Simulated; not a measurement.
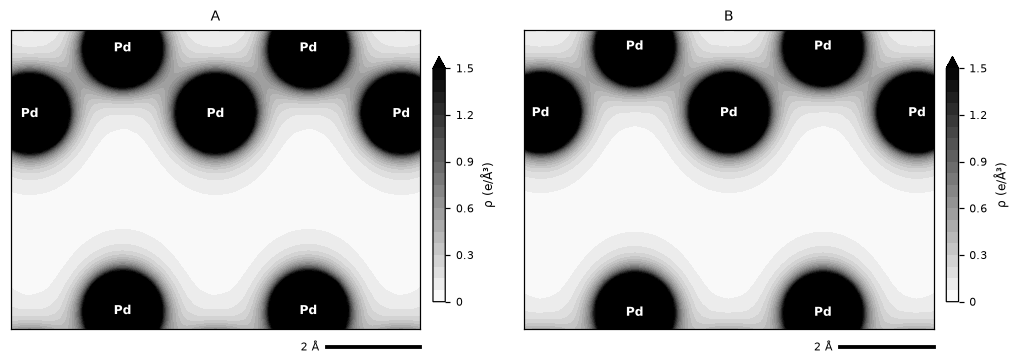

Pd. The valence electron density of two cells that differ in size, on the (11̄0) plane of each (indices in the axes of the calculation cell), at one length scale and on one colour scale: B has 23.1 Å³ an atom and A 22.2.

These are results of DFT, LDA (PW92), plane waves (420 eV) with PAW, scalar-relativistic, not measurements.

The density is the valence pseudo-density of a PAW calculation; it isn't the true density close to the nuclei.

What changes from the larger cell to the smaller?

Answer. From the larger cell to the smaller, the shortest Pd–Pd contact goes from 2.46 to 2.43 Å, and the density at its midpoint from 0.52 to 0.56 e/Å³; the pressure goes from −3.4 to −0.1 GPa.

Run times: of two timed runs behind this (inputs of 2 atoms), the shorter needed 1.5 s of wall time and the longer 1.6 s, on 2 threads (processor not recorded). The program was a development build.
